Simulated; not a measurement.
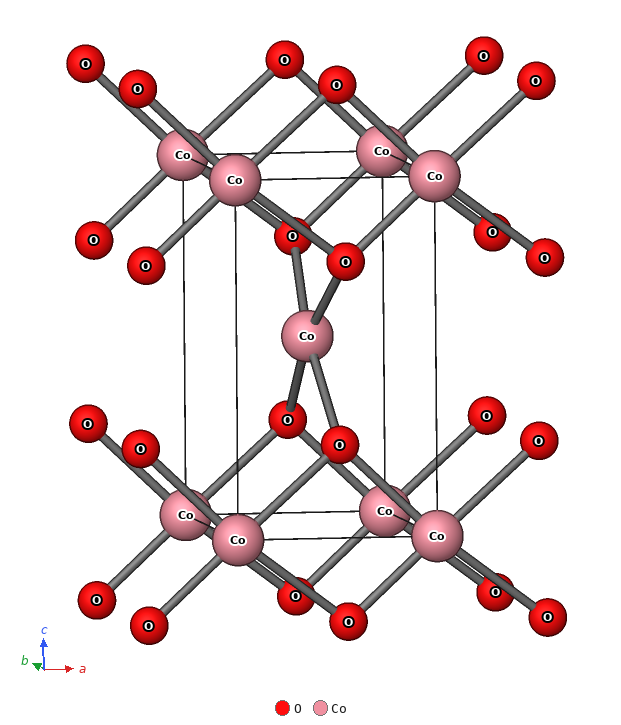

Ball-and-stick drawing of the structure, looking slightly off an axis. The unit cell is drawn as a box. Some atoms of the next cells are drawn as well.

CoO, a = 2.85 Å, b = 2.74 Å, c = 4.97 Å, α = 88.25°, β = 90.94°, γ = 89.09°.

Calculation details: DFT, PAW plane waves, r2SCAN; cutoff 500 eV, k-point mesh 6×7×4, Gaussian smearing of 0.012 eV, collinear spins. The state is ferromagnetic, in a cell of 4 atoms.

**What is the electronic character?**

A semiconductor at this level, with a gap of 0.20 eV on the k-mesh (the true edges may lie between mesh points, so the gap can be somewhat smaller).

**State the hydrostatic pressure.**

The computed pressure is 10.4 GPa (compressed: it would expand). The stress isn't hydrostatic: its largest component is 13.7 GPa in size.

Note that this is a generated cell, made by substituting some atoms of a known structure, with the atoms shaken, and that it hasn't been relaxed. It was run through an electronic-structure code as a DFT input.

At this level of theory the cell isn't at rest (compressed, at 10 GPa), so its distances can differ from those at equilibrium, the more so the softer the solid, and its magnetic state may change on relaxation.

The run behind this (4 atoms in its input) needed 2.1 min (wall time) on one thread (processor not recorded). The program was a development build.
